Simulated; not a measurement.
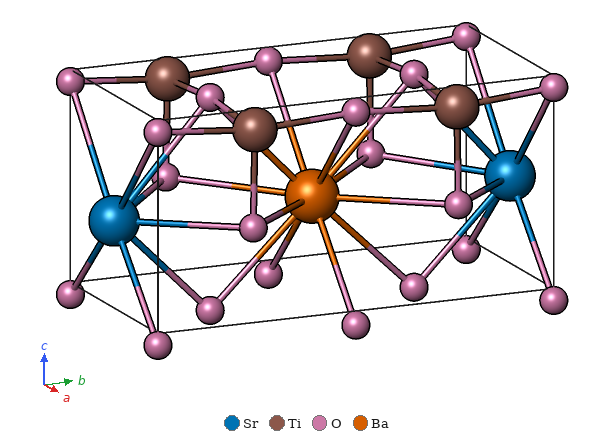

Ball-and-stick drawing of the structure, looking slightly off an axis. The conventional unit cell is outlined; an atom on or near a face, edge or corner is repeated at each equivalent position.

BaSrTi2O6, space group Pmm2 (No. 25), a = 3.940 Å, b = 7.876 Å, c = 4.010 Å, α = 90.00°, β = 90.00°, γ = 90.00°. The initial geometry was a structure type filled with these elements by a generator (whether the compound takes this form wasn't checked). Earlier steps of the study may have refined or changed the cell and positions. It was run through an electronic-structure code as a DFT input.

This one geometry was computed with an electronic-structure code (DFT, plane waves, PAW) at five levels of theory: r2SCAN, PBE with spin-orbit coupling, PBE0, HSE06 and PBE. It was relaxed beforehand with r2SCAN.

> Which level gives the highest pressure at this volume, and what does that say about its equilibrium volume?

Highest: PBE with spin-orbit coupling (3.6 GPa) and PBE (3.6 GPa), which points to the largest equilibrium volume. Lowest, with the smallest volume: PBE0 (-2.0 GPa) and HSE06 (-1.9 GPa). Levels within 0.5 GPa of each other can't be told apart.

> How does the band gap change with the level of theory?

PBE with spin-orbit coupling: a gap of 1.89 eV, indirect; PBE: a gap of 1.89 eV, indirect; r2SCAN: a gap of 2.26 eV, indirect; HSE06: a gap of 3.34 eV, indirect; PBE0: a gap of 4.08 eV, indirect.

> Collect the results in a table.

| level | cutoff (eV) | k-mesh of the run's cell | gap (eV) | pressure (GPa) |
| --- | --- | --- | --- | --- |
| r2SCAN | 500 | 6×4×6 | 2.26 | 0.0 |
| PBE with spin-orbit coupling | 420 | 6×4×6 | 1.89 | 3.6 |
| PBE0 | 420 | 4×2×4 | 4.08 | -2.0 |
| HSE06 | 420 | 4×2×4 | 3.34 | -1.9 |
| PBE | 420 | 6×4×6 | 1.89 | 3.6 |

Gaps are taken on the k-mesh, the band path or extra points of each run.

Timing: 5 timed runs behind this (inputs of 10 atoms) took 9 to 48 s of wall time each (median 31 s), on 2 threads of AMD EPYC 7R13 (Zen 3), plus one NVIDIA H100 GPU for 3 of the runs. Among them: PBE band structure, 26 s on 2 threads; r2SCAN single point, 31 s on 2 threads; HSE06 single point, 32 s on one NVIDIA H100 GPU, with 2 threads; PBE0 single point, 48 s on one NVIDIA H100 GPU, with 2 threads. This isn't a like-for-like benchmark. The hosts were shared, and the program was a development build.
